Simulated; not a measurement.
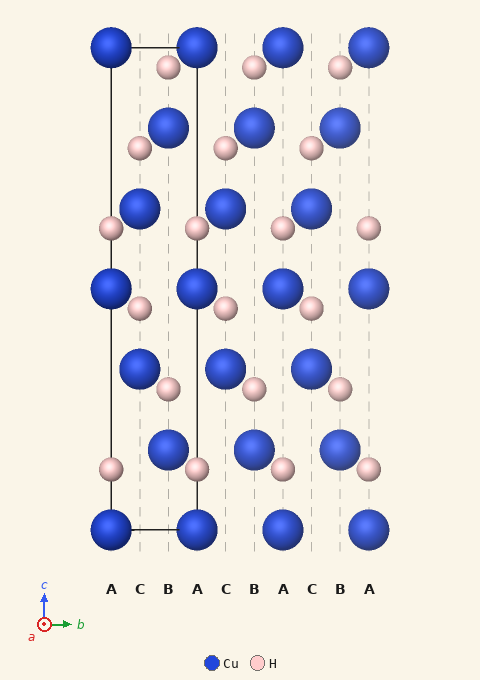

The picture looks along a close-packed row of the hexagonal mesh; c points upwards. The dashed lines mark the three columns A (0, 0), B (1/3, 2/3) and C (2/3, 1/3). The sequence starts with the first layer at or above the cell's origin.

The compound is CuH, taken as the geometry relaxed with DFT PBE, scalar-relativistic, plane waves, PAW; the starting structure was generated, so it need not be a known form of this composition.

### List the layers of one repeat.

Cu(A) – H(A) – Cu(B) – H(B) – Cu(C) – H(C) – Cu(A) – H(A) – Cu(C) – H(C) – Cu(B) – H(B) (twelve layers in 13.85 Å).

### How are the H layers alone stacked?

H layers alone: ABCACB, a mixed type, (cch) in Jagodzinski's notation.

### Which positions between or in the H layers do the other atoms fill?

Cu: six tetrahedral sites (per hexagonal cell).

### What short polytype symbol fits?

Polytype symbol 6H, the symbol of a tetrahedral polytype (number of double layers in the repeat and lattice).

A run of the PBE cell relaxation behind this (12 atoms in its input) took 2.9 min (wall time) on one thread of Intel Xeon Platinum 8375C (Ice Lake), with a peak memory of 0.58 GiB. The host was shared, so the time is rough. The program was a development build.
